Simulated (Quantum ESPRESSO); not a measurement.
**Workfunction calculation, with input and output: HfS₂ (part 1 of 2)**

HfS₂ (3 atoms in the cell), computed with Kohn-Sham DFT of a periodic cell, PBE, PseudoDojo 0.4.1 SR PBE standard, no spin polarisation (Quantum ESPRESSO 7.5).

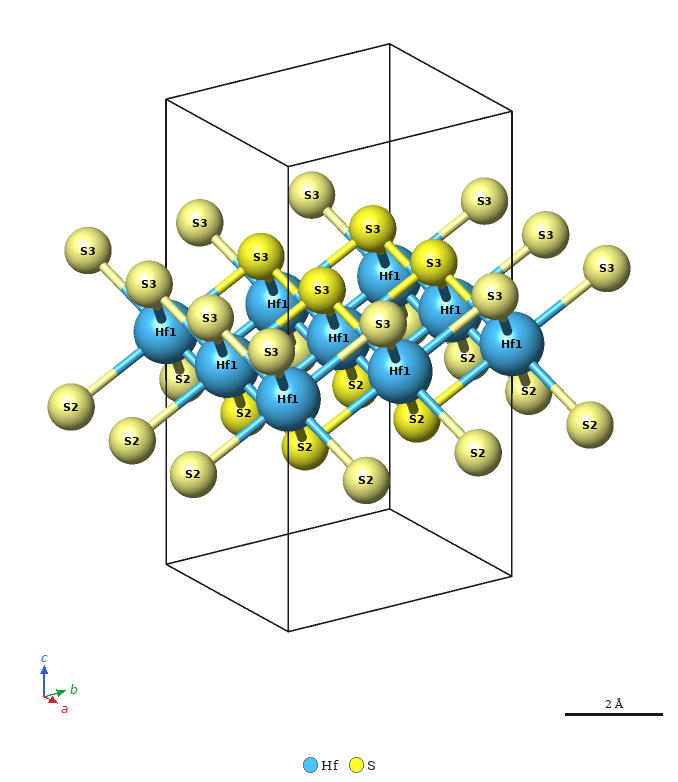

The structure (ball-and-stick view of the 2 × 2 repeat of the cell, with the vacuum cut short, seen slightly off an axis; neighbours outside the cell are drawn fainter; atoms are numbered from 1 in the order of the input). An atom can appear more than once, as a periodic image. Near neighbours in the periodic cell (some may lie outside the picture): Hf has 6 S at 2.56 Å; S has 3 Hf at 2.56 Å.

**The input**
```
&CONTROL
  calculation = 'scf'
  prefix = 'pwscf'
  outdir = './tmp'
  pseudo_dir = './pseudo'
  tprnfor = .true.
  disk_io = 'low'
/
&SYSTEM
  ibrav = 0
  celldm(1) = 8
  nat = 3
  ntyp = 2
  ecutwfc = 58
  nbnd = 19
  occupations = 'smearing'
  smearing = 'fd'
  degauss = 0.00367493
/
&ELECTRONS
  conv_thr = 3d-09
  electron_maxstep = 150
  mixing_beta = 0.3
  mixing_mode = 'local-TF'
/
ATOMIC_SPECIES
Hf   178.4900 Hf.upf
S     32.0600 S.upf
CELL_PARAMETERS alat
  0.8626032841079   0.0000000000000  -0.0000000000000
 -0.4313016420540   0.7470347207988  -0.0000000000000
 -0.0000000000000  -0.0000000000000   7.0566578134154
ATOMIC_POSITIONS crystal
Hf     0.0000000000    0.0000000000    0.3012700000
S      0.6666700000    0.3333300000    0.2528400000
S      0.3333300000    0.6666700000    0.3496900000
K_POINTS automatic
8 8 1 0 0 0
```

**File pp_density.in**
```
&INPUTPP
  prefix = 'pwscf'
  outdir = './tmp'
  filplot = 'density.dat'
  plot_num = 0
/
&PLOT
  nfile = 1
  filepp(1) = 'density.dat'
  iflag = 3
  output_format = 6
  fileout = 'density.cube'
/
```

**File pp_potential.in**
```
&INPUTPP
  prefix = 'pwscf'
  outdir = './tmp'
  filplot = 'potential.dat'
  plot_num = 11
/
&PLOT
  nfile = 1
  filepp(1) = 'potential.dat'
  iflag = 3
  output_format = 6
  fileout = 'potential.cube'
/
```

**File pp_elf.in**
```
&INPUTPP
  prefix = 'pwscf'
  outdir = './tmp'
  filplot = 'elf.dat'
  plot_num = 8
/
&PLOT
  nfile = 1
  filepp(1) = 'elf.dat'
  iflag = 3
  output_format = 6
  fileout = 'elf.cube'
/
```

Hardware: 1 thread of Intel Xeon @ 2.50GHz (Skylake/Cascade Lake), 16 GiB of memory available, shared host.

Launched with:
```bash
OMP_NUM_THREADS=1 pw.x -in pw.in > pw.out
OMP_NUM_THREADS=1 pp.x -in pp_density.in > pp_density.out
OMP_NUM_THREADS=1 pp.x -in pp_potential.in > pp_potential.out
OMP_NUM_THREADS=1 pp.x -in pp_elf.in > pp_elf.out
```

**Output**
```
This program is part of the open-source Quantum ESPRESSO suite
     for quantum simulation of materials; please cite
         "P. Giannozzi et al., J. Phys.:Condens. Matter 21 395502 (2009);
         "P. Giannozzi et al., J. Phys.:Condens. Matter 29 465901 (2017);
         "P. Giannozzi et al., J. Chem. Phys. 152 154105 (2020);
          URL
     in publications or presentations arising from this work. More details at

     G-vector sticks info
     --------------------
     sticks:   dense  smooth     PW     G-vecs:    dense   smooth      PW
     Sum         757     757    211               138849   138849   21381

     Using Slab Decomposition

     bravais-lattice index     =            0
     lattice parameter (alat)  =       8.0000  a.u.
     unit-cell volume          =    2328.2034 (a.u.)^3
     number of atoms/cell      =            3
     number of atomic types    =            2
     number of electrons       =        24.00
     number of Kohn-Sham states=           19
     kinetic-energy cutoff     =      58.0000  Ry
     charge density cutoff     =     232.0000  Ry
     scf convergence threshold =      3.0E-09
     mixing beta               =       0.3000
     number of iterations used =            8  local-TF  mixing
     Exchange-correlation= PBE
                           (   1   4   3   4   0   0   0)

     celldm(1)=   8.000000  celldm(2)=   0.000000  celldm(3)=   0.000000
     celldm(4)=   0.000000  celldm(5)=   0.000000  celldm(6)=   0.000000

     crystal axes: (cart. coord. in units of alat)
               a(1) = (   0.862603   0.000000  -0.000000 )
               a(2) = (  -0.431302   0.747035  -0.000000 )
               a(3) = (  -0.000000  -0.000000   7.056658 )

     reciprocal axes: (cart. coord. in units 2 pi/alat)
               b(1) = (  1.159281  0.669313  0.000000 )
               b(2) = (  0.000000  1.338626  0.000000 )
               b(3) = (  0.000000  0.000000  0.141710 )

     PseudoPot. # 1 for Hf read from file:
     Hf.upf
     Pseudo is Norm-conserving + core correction, Zval = 12.0
     Generated using ONCVPSP code by D. R. Hamann
     Using radial grid of 1656 points,  8 beta functions with:
                l(1) =   0
                l(2) =   0
                l(3) =   1
                l(4) =   1
                l(5) =   2
                l(6) =   2
                l(7) =   3
                l(8) =   3

     PseudoPot. # 2 for S  read from file:
     S.upf
     Pseudo is Norm-conserving + core correction, Zval =  6.0
     Generated using ONCVPSP code by D. R. Hamann
     Using radial grid of 1146 points,  6 beta functions with:
                l(1) =   0
                l(2) =   0
                l(3) =   1
                l(4) =   1
                l(5) =   2
                l(6) =   2

     atomic species   valence    mass     pseudopotential
     Hf               12.00   178.49000     Hf( 1.00)
     S                 6.00    32.06000     S ( 1.00)

     No symmetry found

   Cartesian axes

     site n.     atom                  positions (alat units)
         1        Hf     tau(   1) = (   0.0000000   0.0000000   2.1259593  )
         2        S      tau(   2) = (   0.4313060   0.2490091   1.7842054  )
         3        S      tau(   3) = (  -0.0000043   0.4980256   2.4676427  )

     number of k points=    34  Fermi-Dirac smearing, width (Ry)=  0.0037
                       cart. coord. in units 2pi/alat
        k(    1) = (   0.0000000   0.0000000   0.0000000), wk =   0.0312500
        k(    2) = (   0.0000000   0.1673282   0.0000000), wk =   0.0625000
        k(    3) = (   0.0000000   0.3346565   0.0000000), wk =   0.0625000
        k(    4) = (   0.0000000   0.5019847   0.0000000), wk =   0.0625000
        k(    5) = (   0.0000000  -0.6693129   0.0000000), wk =   0.0312500
        k(    6) = (   0.1449102   0.0836641   0.0000000), wk =   0.0625000
        k(    7) = (   0.1449102   0.2509923   0.0000000), wk =   0.0625000
        k(    8) = (   0.1449102   0.4183206   0.0000000), wk =   0.0625000
        k(    9) = (   0.1449102   0.5856488   0.0000000), wk =   0.0625000
        k(   10) = (   0.2898204   0.1673282   0.0000000), wk =   0.0625000
        k(   11) = (   0.2898204   0.3346565   0.0000000), wk =   0.0625000
        k(   12) = (   0.2898204   0.5019847   0.0000000), wk =   0.0625000
        k(   13) = (   0.2898204   0.6693129   0.0000000), wk =   0.0625000
        k(   14) = (   0.2898204   0.0000000   0.0000000), wk =   0.0625000
        k(   15) = (   0.4347305   0.2509923   0.0000000), wk =   0.0625000
        k(   16) = (   0.4347305   0.4183206   0.0000000), wk =   0.0625000
        k(   17) = (   0.4347305   0.5856488   0.0000000), wk =   0.0625000
        k(   18) = (   0.4347305  -0.0836641   0.0000000), wk =   0.0625000
        k(   19) = (  -0.5796407  -0.3346565   0.0000000), wk =   0.0312500
        k(   20) = (  -0.5796407  -0.1673282   0.0000000), wk =   0.0625000
        k(   21) = (  -0.5796407  -0.0000000   0.0000000), wk =   0.0625000
        k(   22) = (  -0.1449102   0.0836641   0.0000000), wk =   0.0625000
        k(   23) = (  -0.1449102   0.2509923   0.0000000), wk =   0.0625000
        k(   24) = (  -0.1449102   0.4183206   0.0000000), wk =   0.0625000
        k(   25) = (  -0.1449102   0.5856488   0.0000000), wk =   0.0625000
        k(   26) = (  -0.2898204   0.1673282   0.0000000), wk =   0.0625000
        k(   27) = (  -0.2898204   0.3346565   0.0000000), wk =   0.0625000
        k(   28) = (  -0.2898204   0.5019847   0.0000000), wk =   0.0625000
        k(   29) = (  -0.4347305   0.2509923   0.0000000), wk =   0.0625000
        k(   30) = (  -0.4347305   0.4183206   0.0000000), wk =   0.0625000
        k(   31) = (  -0.4347305   0.5856488   0.0000000), wk =   0.0625000
        k(   32) = (  -0.4347305  -0.0836641   0.0000000), wk =   0.0625000
        k(   33) = (   0.5796407  -0.3346565   0.0000000), wk =   0.0312500
        k(   34) = (   0.5796407  -0.1673282   0.0000000), wk =   0.0625000

     Dense  grid:   138849 G-vectors     FFT dimensions: (  36,  36, 288)

     Initial potential from superposition of free atoms

     starting charge      23.9981, renormalised to      24.0000

     negative rho (up, down):  6.880E-05 0.000E+00
     Starting wfcs are   18 randomized atomic wfcs +    1 random wfcs

     Self-consistent Calculation

     iteration #  1     ecut=    58.00 Ry     beta= 0.30
     Davidson diagonalization with overlap
     ethr =  1.00E-02,  avg # of iterations =  4.9

     Threshold (ethr) on eigenvalues was too large:
     Diagonalizing with lowered threshold

     Davidson diagonalization with overlap
     ethr =  9.39E-04,  avg # of iterations =  1.4

     negative rho (up, down):  7.885E-07 0.000E+00

     total energy              =    -157.35097260 Ry
     estimated scf accuracy    <       0.22342895 Ry

     iteration #  2     ecut=    58.00 Ry     beta= 0.30
     Davidson diagonalization with overlap
     ethr =  9.31E-04,  avg # of iterations =  1.0

     negative rho (up, down):  8.984E-06 0.000E+00

     total energy              =    -157.30255695 Ry
     estimated scf accuracy    <       0.11854674 Ry

     iteration #  3     ecut=    58.00 Ry     beta= 0.30
     Davidson diagonalization with overlap
     ethr =  4.94E-04,  avg # of iterations =  2.5

     total energy              =    -157.32200485 Ry
     estimated scf accuracy    <       0.00732180 Ry

     iteration #  4     ecut=    58.00 Ry     beta= 0.30
     Davidson diagonalization with overlap
     ethr =  3.05E-05,  avg # of iterations =  7.5

     total energy              =    -157.32165071 Ry
     estimated scf accuracy    <       0.00310447 Ry

     iteration #  5     ecut=    58.00 Ry     beta= 0.30
     Davidson diagonalization with overlap
     ethr =  1.29E-05,  avg # of iterations =  2.9

     total energy              =    -157.32219262 Ry
     estimated scf accuracy    <       0.00052236 Ry

     iteration #  6     ecut=    58.00 Ry     beta= 0.30
     Davidson diagonalization with overlap
     ethr =  2.18E-06,  avg # of iterations =  6.1

     total energy              =    -157.32202153 Ry
     estimated scf accuracy    <       0.00047625 Ry

     iteration #  7     ecut=    58.00 Ry     beta= 0.30
     Davidson diagonalization with overlap
     ethr =  1.98E-06,  avg # of iterations =  5.7

     total energy              =    -157.32209370 Ry
     estimated scf accuracy    <       0.00040984 Ry

     iteration #  8     ecut=    58.00 Ry     beta= 0.30
     Davidson diagonalization with overlap
     ethr =  1.71E-06,  avg # of iterations =  1.0

     negative rho (up, down):  9.296E-04 0.000E+00

     total energy              =    -157.32199370 Ry
     estimated scf accuracy    <       0.00035818 Ry

     iteration #  9     ecut=    58.00 Ry     beta= 0.30
     Davidson diagonalization with overlap
     ethr =  1.49E-06,  avg # of iterations =  7.4

     negative rho (up, down):  1.751E-03 0.000E+00

     total energy              =    -157.32204925 Ry
     estimated scf accuracy    <       0.00008602 Ry

     iteration # 10     ecut=    58.00 Ry     beta= 0.30
     Davidson diagonalization with overlap
     ethr =  3.58E-07,  avg # of iterations =  3.9

     negative rho (up, down):  3.422E-03 0.000E+00

     total energy              =    -157.32205416 Ry
     estimated scf accuracy    <       0.00016144 Ry

     iteration # 11     ecut=    58.00 Ry     beta= 0.30
     Davidson diagonalization with overlap
     c_bands:  1 eigenvalues not converged
     ethr =  3.58E-07,  avg # of iterations =  7.0

     negative rho (up, down):  2.938E-03 0.000E+00

     total energy              =    -157.32206668 Ry
     estimated scf accuracy    <       0.00004781 Ry

     iteration # 12     ecut=    58.00 Ry     beta= 0.30
     Davidson diagonalization with overlap
     ethr =  1.99E-07,  avg # of iterations =  1.6

     negative rho (up, down):  5.100E-04 0.000E+00

     total energy              =    -157.32202126 Ry
     estimated scf accuracy    <       0.00005806 Ry

     iteration # 13     ecut=    58.00 Ry     beta= 0.30
     Davidson diagonalization with overlap
     ethr =  1.99E-07,  avg # of iterations =  8.2

     negative rho (up, down):  4.343E-04 0.000E+00

     total energy              =    -157.32204632 Ry
     estimated scf accuracy    <       0.00003171 Ry

     iteration # 14     ecut=    58.00 Ry     beta= 0.30
     Davidson diagonalization with overlap
     ethr =  1.32E-07,  avg # of iterations =  1.3

     negative rho (up, down):  6.082E-05 0.000E+00

     total energy              =    -157.32203647 Ry
     estimated scf accuracy    <       0.00002724 Ry

     iteration # 15     ecut=    58.00 Ry     beta= 0.30
     Davidson diagonalization with overlap
     ethr =  1.14E-07,  avg # of iterations =  6.1

     negative rho (up, down):  7.557E-05 0.000E+00

     total energy              =    -157.32203985 Ry
     estimated scf accuracy    <       0.00000085 Ry

     iteration # 16     ecut=    58.00 Ry     beta= 0.30
     Davidson diagonalization with overlap
     ethr =  3.56E-09,  avg # of iterations =  4.0

     negative rho (up, down):  5.319E-05 0.000E+00

     total energy              =    -157.32203994 Ry
     estimated scf accuracy    <       0.00000002 Ry

     iteration # 17     ecut=    58.00 Ry     beta= 0.30
     Davidson diagonalization with overlap
     ethr =  9.29E-11,  avg # of iterations =  3.6

     negative rho (up, down):  8.032E-06 0.000E+00

     total energy              =    -157.32203990 Ry
     estimated scf accuracy    <       0.00000008 Ry

     iteration # 18     ecut=    58.00 Ry     beta= 0.30
     Davidson diagonalization with overlap
     ethr =  9.29E-11,  avg # of iterations =  4.4

     negative rho (up, down):  5.390E-06 0.000E+00

     total energy              =    -157.32203987 Ry
     estimated scf accuracy    <       0.00000004 Ry

     iteration # 19     ecut=    58.00 Ry     beta= 0.30
     Davidson diagonalization with overlap
     ethr =  9.29E-11,  avg # of iterations =  2.5

     negative rho (up, down):  4.578E-06 0.000E+00

     total energy              =    -157.32203990 Ry
     estimated scf accuracy    <          5.3E-09 Ry

     iteration # 20     ecut=    58.00 Ry     beta= 0.30
     Davidson diagonalization with overlap
     ethr =  2.21E-11,  avg # of iterations =  1.0

     End of self-consistent calculation

          k = 0.0000 0.0000 0.0000 ( 17459 PWs)   bands (ev):

   -65.7923 -34.4188 -34.3157 -34.3157 -16.5351 -15.1573  -7.7595  -6.3638
    -6.3638  -4.6131  -3.7856  -3.7856  -1.6850  -1.6849  -0.9441   1.5482
     1.9308   1.9309   2.2236

          k = 0.0000 0.1673 0.0000 ( 17437 PWs)   bands (ev):
```

The Quantum ESPRESSO run behind this took 7.2 min on one thread of Intel Xeon Platinum 8259CL (Skylake/Cascade Lake). The machine was shared with other jobs, which can slow a run.
